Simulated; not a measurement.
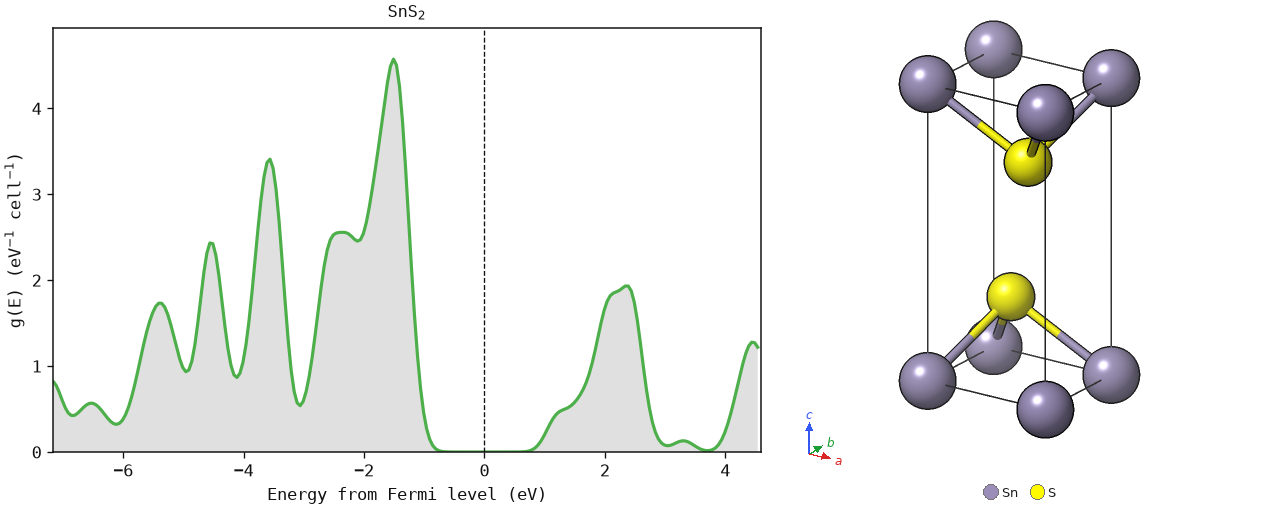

Write a caption that states what the plot shows.

Density of states of SnS$_{2}$, space group P-3m1 (No. 164), 3 atoms in the cell, 1T (CdI2) bulk type, hydrostatic strain +1.9%, beside the structure. Computed with an electronic-structure code: DFT, HSE06, plane waves, PAW, no spin polarisation, 6×6×4 k mesh, 420 eV cutoff. Energies are counted from the Fermi level, put mid-gap where there is a gap. The curve is built from the levels of the k mesh with Gaussians 0.4 eV wide, which also blur the band edges.

There is a gap; over the k points computed it is 2.32 eV (indirect; the smallest direct gap is 2.61 eV). Within the window shown, the tallest peak of the filled states lies 0.3 eV under the valence-band top, at about 4.6 states per eV and cell.

Run time: the HSE06 single point behind this (3 atoms in its input) took 51 s of wall time on 4 threads (processor not recorded). The program was a development build.
